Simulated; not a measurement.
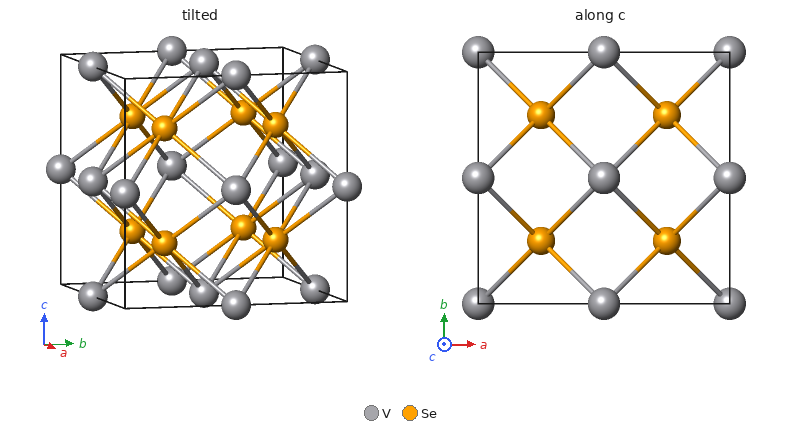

Figure: ball-and-stick view slightly off an axis and along the c axis. The parallelepiped is the conventional unit cell. Cell: a = 6.28 Å, b = 6.28 Å, c = 6.28 Å, α = 90.00°, β = 90.00°, γ = 90.00°.

Provenance: a random cell made by a generator, so it need not be a real form of the compound. Earlier steps of the study may have refined or changed the cell and positions. An electronic-structure calculation with the program was run on it.

Caption:

Formula: V$_{3}$Se$_{4}$. Space group Im-3m (No. 229), lattice body-centred cubic. The cell comprises 2 formula units: 6 V, 8 Se. Each V has eight Se in a cubic arrangement at about 2.7 Å. Each Se atom is coordinated by six V at about 2.7 Å. Some metal-metal contacts may not be counted. The bonds build a three-dimensional framework.

Level of theory: DFT PBE, scalar-relativistic, plane waves, PAW. Settings were 420 eV cutoff, k-points about 0.18 Å⁻¹ apart, Gaussian smearing of 0.1 eV, collinear spins.

Which atoms carry magnetic moments in this run, and how do they order?

The state reached is ferromagnetic. Sizes: V 1.6 μB; net moment 4.9 μB in the run's cell of 7 atoms.

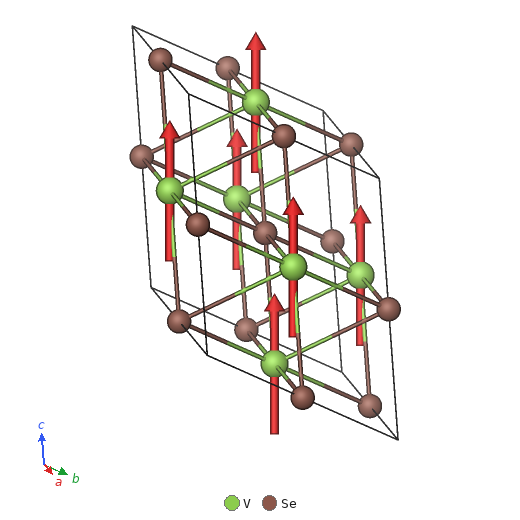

Site moments above 0.25 μB as arrows, small induced ones on non-metal atoms left out (red along the largest or up, blue against, purple across). The run's cell of 7 atoms is drawn, so axes and origin can differ from the first picture.

Is the electronic structure metallic or gapped?

No gap: in this calculation bands cross the Fermi level.

What does a Bader analysis give?

V +1.10 e; Se -0.82 e.

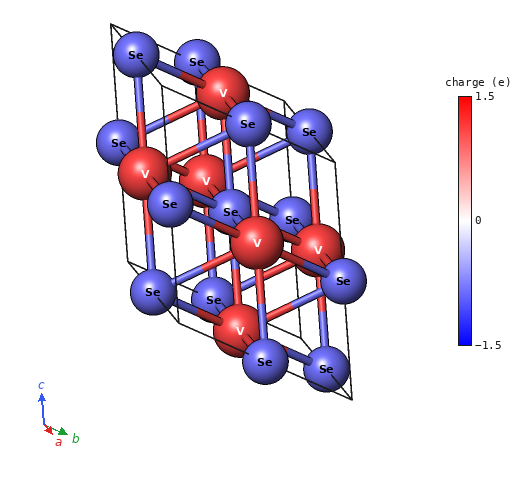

The atoms coloured by those charges. The run's cell of 7 atoms is drawn, so axes and origin can differ from the first picture.

Are forces and stress small enough to call this relaxed?

Yes. All forces vanish to within 0.01 eV/Å. The pressure is 0.0 GPa, close to zero.

Cost: the run behind this (7 atoms in its input, 3 SCF iterations) took 69 s (wall time) on one thread of Intel Xeon 6975P-C (Granite Rapids), with a peak memory of 0.91 GiB. Command: `dft run input.yaml --threads 1 --pin off --max-ram 2560MiB --backend cpu --events-out ev --progress --plain --runs-dir out`. The host was shared, so the time is rough. The program was a development build.
